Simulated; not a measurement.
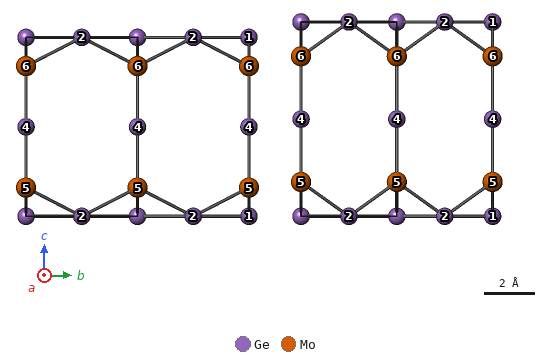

Two geometries of a crystal of Ge2Mo (a generated structure, set up in P6/mmm) (coarse preliminary run), drawn at one scale. One is the start of a relaxation, the other its converged end. A ball-and-stick model of the cell of the calculation, repeated 1 × 2 × 1 with one cell outlined, seen along the a axis.

Method: DFT PBE, scalar-relativistic, plane waves, PAW. Set-up: plane-wave cutoff 420 eV; k-point mesh 6 × 6 × 2; occupations gaussian; smearing width 0.1 eV; no spin polarisation; cell and atoms relaxed; force threshold 0.04 eV/Å; at most 70 steps.

> Which of the two is the end point?

The left one is the relaxed one. After 7 accepted moves (9 points after the start) the energy has fallen by 4.053 eV per cell of the calculation. Largest force component: 1.9 eV/Å at the start, 0.0037 eV/Å at the end. The pressure goes from 21.90 to 0.20 GPa. At 2 points the geometry stayed and the basis and grid were re-selected for the new cell (energy shift of 93.0 meV per cell of the calculation at most each time). The largest moves relative to the cell, 0.12 Å, are those of Mo atoms. Ge stays in place. The volume changes by +24.6 %, with a = b 4.447 → 5.174 Å (+16.4 %), c 7.813 → 7.193 Å (−7.9 %). Near-neighbour distances that change, for instance: Mo–Mo 2.761 → 2.307 Å, Ge–Ge 2.224 → 2.587 Å, Ge–Mo 2.617 → 2.833 Å, Ge–Mo 2.526 → 2.443 Å. The space group stays P6/mmm (No. 191). Cost: 66 s on 1 thread of AMD EPYC 7R43 64-Core Processor (Zen 3), with other jobs on the host, peak memory 0.5 GiB.

Limits of the set-up: the k-point mesh may be coarse for a cell with partly filled bands.
